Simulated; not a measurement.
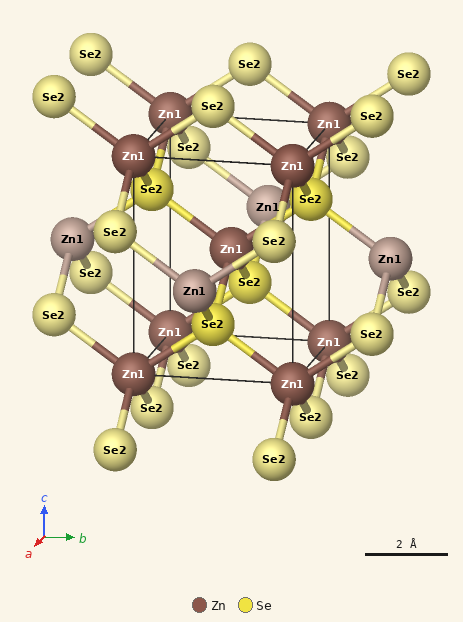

**Figure 1.** The structure (ball-and-stick view of the cell 2 times as large as that of the calculation, set on its symmetry axes, seen slightly off an axis; neighbours outside the cell are drawn fainter; atoms are numbered from 1 in the order of the input).

# ZnSe: a changed input and its effect

System: ZnSe (2 atoms in the cell).
Method of run 1: DFT, r2SCAN with spin-orbit coupling, plane waves, PAW.

The structure was built on a prototype by a generator. The geometry comes from this level: r2SCAN (a point of a series of strains). Text and figures count atoms from 1; the logs count them from 0 in places.

## The input, run 1
```yaml
crystal:
  lattice:
    - [0.0, 2.8324206844, 2.7757722707]
    - [2.8324206844, 0.0, 2.7757722707]
    - [2.8324206844, 2.8324206844, 0.0]
  atoms:
    - { symbol: Zn, position: [0.0, 0.0, 0.0] }
    - { symbol: Se, position: [0.25, 0.25, 0.25] }
kpoints:
  mp_grid: { grid: [8, 8, 8] }
  band_path:
    path:
      - [0.0, 0.0, 0.0]
      - [-0.5, -0.5, 0.0]
      - [-0.375, -0.375, 0.25]
      - [-0.375, 0.0, 0.375]
      - [0.0, 0.0, 0.5]
      - [-0.5, -0.25, 0.25]
    npoints: 1
hamiltonian:
  xc: r2scan
scf:
  occupations: { method: fixed }
  n_extra_bands: 8
magnetization:
  noncollinear: true
  spin_orbit: true
output:
  forces: true
  stress: true
  eigenvalues: true
```

Hardware: 1 × NVIDIA H100 80GB HBM3, 2 threads of AMD EPYC (Zen 3), 264 GiB of memory available, shared host.

## Output, shortened to warnings, some set-up lines, iterations and results (run 1)
```
Basis set: ecut = 500 eV, 1131 PW (Γ), exchange–correlation on 120×120×120 points (64 copies of the dense FFT grid, shifted against one another)
Symmetry: 8 space group operations + 8 with time reversal
k-points: 59 of 512 (time reversal used)
Initial density: superposition of atomic densities (chi_scale 0.1, normalization cell, long waves kept (reshape's long-wave potential 0.00 eV rms))
[...]
SCF iter   1: F=—  HF=-8800.270041 eV  |F-HF|=—  |Δ(HF+E_count)|=         —  Δρ=6.51e-2  dr2=1.08e0  dr2_τ=1.09e-3  dr2_m=0.00e0 (ungated)  ethr=3.10e-3  |M|=0.00e0 …
SCF iter   2: F=—  HF=-8800.001078 eV  |F-HF|=—  |Δ(HF+E_count)|=   2.69e-1  Δρ=2.75e-2  dr2=1.76e-1  dr2_τ=5.90e-4  dr2_m=0.00e0 (ungated)  ethr=3.10e-3  |M|=0.00e0 …
SCF iter   3: F=—  HF=-8799.981580 eV  |F-HF|=—  |Δ(HF+E_count)|=   1.95e-2  Δρ=1.35e-2  dr2=4.17e-2  dr2_τ=1.02e-4  dr2_m=0.00e0 (ungated)  ethr=6.27e-4  |M|=0.00e0 …
SCF iter   4: F=—  HF=-8799.977298 eV  |F-HF|=—  |Δ(HF+E_count)|=   4.28e-3  Δρ=1.56e-3  dr2=6.72e-4  dr2_τ=5.93e-6  dr2_m=0.00e0 (ungated)  ethr=1.49e-4  |M|=0.00e0 …
SCF iter   5: F=—  HF=-8799.977745 eV  |F-HF|=—  |Δ(HF+E_count)|=   4.47e-4  Δρ=4.32e-4  dr2=1.21e-4  dr2_τ=1.68e-6  dr2_m=0.00e0 (ungated)  ethr=2.40e-6  |M|=0.00e0 …
SCF iter   6: F=—  HF=-8799.977718 eV  |F-HF|=—  |Δ(HF+E_count)|=   2.76e-5  Δρ=8.96e-5  dr2=1.98e-6  dr2_τ=2.95e-8  dr2_m=0.00e0 (ungated)  ethr=4.31e-7  |M|=0.00e0 …
SCF iter   7: F=—  HF=-8799.977753 eV  |F-HF|=—  |Δ(HF+E_count)|=   3.58e-5  Δρ=1.48e-5  dr2=1.16e-7  dr2_τ=3.07e-10  dr2_m=0.00e0 (ungated)  ethr=7.06e-9  |M|=0.00e0 …
SCF iter   8: F=-8799.977753 eV  HF=-8799.977753 eV  |F-HF|=2.18e-11  |Δ(HF+E_count)|=   1.64e-9  Δρ=3.93e-6  dr2=2.71e-9  dr2_τ=2.69e-11  dr2_m=0.00e0 (ungated)  …
SCF 1 converged in 8 iterations: F = -8799.977753 eV  dr2 = 2.71e-9
NSCF: frozen V_eff on 6 k-points
SCF converged after 8 iterations
Magnetization: |M| = 0.0000 μB,  M = (+0.0000, +0.0000, +0.0000) μB
Absolute magnetization: 0.0000 μB (∫|m|)
  site 0: m = (+0.0000, +0.0000, +0.0000) μB, |m| = 0.0000 μB  (R = 1.01 Å)
  site 1: m = (+0.0000, +0.0000, +0.0000) μB, |m| = 0.0000 μB  (R = 1.01 Å)
Free energy (F): -8799.977753 eV
Harris-Foulkes:  -8799.977753 eV  (|F-HF|=2.18e-11)
Internal energy: -8799.977753 eV  (E = F + TS)
E sigma→0 (E₀):  -8799.977753 eV
Fermi energy:    6.918380 eV
--- Per-component energies (eV) ---
  E_band       = -392.975253
  E_kinetic    = 250.146633
  E_local      = -4364.888886  (includes V_loc(G=0)·N_el)
  E_nonlocal   = 22.975777
  E_hartree    = 2027.130297
  E_xc         = -222.569520
  E_vxc        = -159.759403  (∫ρ·V_xc dr)
  E_paw        = -3770.026737  (= ΣΔE_a)
  E_vpaw       = -203.808350  (= ΣTr[D̂ρ^β])
  E_aug_tail   = -0.000233  (compensation charges beyond the density's cutoff)
  E_vtau       = 8.097239  (kinetic-family band-sum trace: ∫τ·v_τ [+ j·A + Jᵃ·Aᵃ] dr)
  E_ewald      = -2740.826734
  E_core_change = -1.918350  (= ΣΔE_core)
  E_smearing   = -0.000000  (= −TS)
  E_closure    = -0.000000  (closes the sum)
  Σ components = -8799.977753   (vs F -8799.977753, Δ=0.00e0)
--- Forces (eV/Å), atoms counted from 1 ---
  atom   1  Zn     0.00000000     0.00000000     0.00000000
  atom   2  Se    -0.00000000     0.00000000     0.00000000
  max |Σ_I F_I| component: 1.11e-16 eV/Å
--- Stress (GPa, compression-positive) ---
        1.155890       0.000000       0.000000
       -0.000000       1.155890       0.000000
       -0.000000       0.000000       1.867907
  P = ⅓ Tr σ = 1.3932 GPa (13.932 kbar)
```

For run 2 the input was changed thus:
```diff
-    - [0.0, 2.8324206844, 2.7757722707]
-    - [2.8324206844, 0.0, 2.7757722707]
+    - [0.0, 2.8324206844, 2.9173933049]
+    - [2.8324206844, 0.0, 2.9173933049]
-  occupations: { method: fixed }
+  occupations: { method: fermi_dirac, width: 0.02 }
```

How does run 2 compare with run 1?

With the same functional and potentials, run 2 lies 2.9 meV per atom higher (other lines of the input change too). The gap on the mesh goes from 1.81 to 1.58 eV. The pressure goes from 1.39 to −1.80 GPa. The volume per atom goes from 22.27 to 23.41 Å³. The number of SCF iterations is the same. The plane waves at Γ go from 1131 to 1211. On the same kind of shared host run 2 took about 0.66 times as long.

## Output, shortened to warnings, some set-up lines, iterations and results (run 2)
```
Basis set: ecut = 500 eV, 1211 PW (Γ), exchange–correlation on 120×120×120 points (64 copies of the dense FFT grid, shifted against one another)
Symmetry: 8 space group operations + 8 with time reversal
k-points: 59 of 512 (time reversal used)
Initial density: superposition of atomic densities (chi_scale 0.1, normalization cell, long waves kept (reshape's long-wave potential 0.00 eV rms))
[...]
SCF iter   1: F=—  HF=-8800.277182 eV  |F-HF|=—  |Δ(HF+E_count)|=         —  Δρ=6.46e-2  dr2=1.11e0  dr2_τ=8.82e-4  dr2_m=0.00e0 (ungated)  ethr=3.10e-3  |M|=0.00e0 …
SCF iter   2: F=—  HF=-8799.997969 eV  |F-HF|=—  |Δ(HF+E_count)|=   2.79e-1  Δρ=2.74e-2  dr2=1.81e-1  dr2_τ=5.99e-4  dr2_m=0.00e0 (ungated)  ethr=3.10e-3  |M|=0.00e0 …
SCF iter   3: F=—  HF=-8799.976819 eV  |F-HF|=—  |Δ(HF+E_count)|=   2.12e-2  Δρ=1.33e-2  dr2=4.21e-2  dr2_τ=1.01e-4  dr2_m=0.00e0 (ungated)  ethr=6.48e-4  |M|=0.00e0 …
SCF iter   4: F=—  HF=-8799.971598 eV  |F-HF|=—  |Δ(HF+E_count)|=   5.22e-3  Δρ=1.49e-3  dr2=6.62e-4  dr2_τ=7.27e-6  dr2_m=0.00e0 (ungated)  ethr=1.51e-4  |M|=0.00e0 …
SCF iter   5: F=—  HF=-8799.971981 eV  |F-HF|=—  |Δ(HF+E_count)|=   3.82e-4  Δρ=4.34e-4  dr2=1.04e-4  dr2_τ=1.48e-6  dr2_m=0.00e0 (ungated)  ethr=2.37e-6  |M|=0.00e0 …
SCF iter   6: F=—  HF=-8799.971998 eV  |F-HF|=—  |Δ(HF+E_count)|=   1.75e-5  Δρ=1.03e-4  dr2=2.76e-6  dr2_τ=3.11e-8  dr2_m=0.00e0 (ungated)  ethr=3.72e-7  |M|=0.00e0 …
SCF iter   7: F=—  HF=-8799.972010 eV  |F-HF|=—  |Δ(HF+E_count)|=   1.15e-5  Δρ=1.45e-5  dr2=9.91e-8  dr2_τ=2.76e-10  dr2_m=0.00e0 (ungated)  ethr=3.57e-10  |M|=0.00e0 …
SCF iter   8: F=-8799.972010 eV  HF=-8799.972010 eV  |F-HF|=1.76e-10  |Δ(HF+E_count)|=   5.29e-9  Δρ=2.86e-6  dr2=1.90e-9  dr2_τ=1.36e-11  dr2_m=0.00e0 (ungated)  …
SCF 1 converged in 8 iterations: F = -8799.972010 eV  dr2 = 1.90e-9
NSCF: frozen V_eff on 6 k-points
SCF converged after 8 iterations
Magnetization: |M| = 0.0000 μB,  M = (+0.0000, +0.0000, +0.0000) μB
Absolute magnetization: 0.0000 μB (∫|m|)
  site 0: m = (+0.0000, +0.0000, +0.0000) μB, |m| = 0.0000 μB  (R = 1.02 Å)
  site 1: m = (+0.0000, +0.0000, +0.0000) μB, |m| = 0.0000 μB  (R = 1.02 Å)
Free energy (F): -8799.972010 eV
Harris-Foulkes:  -8799.972010 eV  (|F-HF|=1.76e-10)
Internal energy: -8799.972010 eV  (E = F + TS)
E sigma→0 (E₀):  -8799.972010 eV
Fermi energy:    7.036734 eV
--- Per-component energies (eV) ---
  E_band       = -408.094417
  E_kinetic    = 248.914850
  E_local      = -4439.259009  (includes V_loc(G=0)·N_el)
  E_nonlocal   = 23.512457
  E_hartree    = 2057.224567
  E_xc         = -221.786550
  E_vxc        = -158.670075  (∫ρ·V_xc dr)
  E_paw        = -3770.736698  (= ΣΔE_a)
  E_vpaw       = -205.099215  (= ΣTr[D̂ρ^β])
  E_aug_tail   = -0.000253  (compensation charges beyond the density's cutoff)
  E_vtau       = 8.056545  (kinetic-family band-sum trace: ∫τ·v_τ [+ j·A + Jᵃ·Aᵃ] dr)
  E_ewald      = -2695.923023
  E_core_change = -1.918350  (= ΣΔE_core)
  E_smearing   = -0.000000  (= −TS)
  E_closure    = 0.000000  (closes the sum)
  Σ components = -8799.972010   (vs F -8799.972010, Δ=0.00e0)
--- Forces (eV/Å), atoms counted from 1 ---
  atom   1  Zn     0.00000000     0.00000000    -0.00000000
  atom   2  Se    -0.00000000     0.00000000     0.00000000
  max |Σ_I F_I| component: 7.98e-17 eV/Å
--- Stress (GPa, compression-positive) ---
       -1.408681      -0.000000       0.000000
       -0.000000      -1.408681       0.000000
        0.000000       0.000000      -2.590987
  P = ⅓ Tr σ = -1.8028 GPa (-18.028 kbar)
```

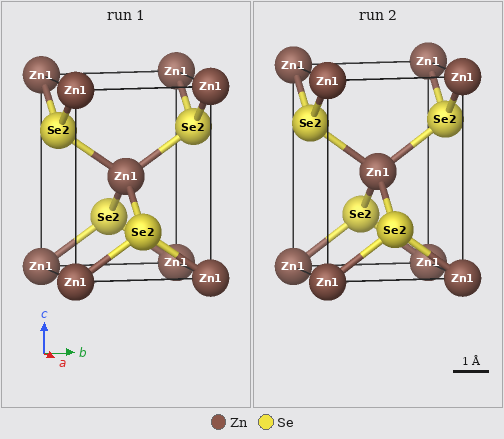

**Figure 2.** The two input geometries at one scale (ball-and-stick view of the cell 2 times as large as that of the calculation, set on its symmetry axes, seen slightly off an axis). No atom moves by more than 0.005 Å relative to the cell. The volume changes by +5.1 %, with a = b stay at 4.006 Å, c 5.552 → 5.835 Å (+5.1 %). Among the contacts that change: Zn1–Se2 2.437 → 2.478 Å.

## The two runs side by side

| quantity | run 1 | run 2 |
| --- | --- | --- |
| outcome | converged | converged |
| free energy per atom (eV) | −4399.9889 | −4399.9860 |
| gap on the mesh (eV) | 1.81 | 1.58 |
| net moment of the cell (μB) | 0.00 | 0.00 |
| absolute moment of the cell (μB) | 0.00 | 0.00 |
| pressure (GPa) | 1.39 | −1.80 |
| volume per atom (Å³) | 22.27 | 23.41 |
| largest force (eV/Å) | 0.000 | 0.000 |
| SCF iterations | 8 | 8 |
| irreducible k-points | 59 | 59 |
| plane waves at Γ | 1131 | 1211 |
| wall time (shared host) | 13 s | 8.8 s |
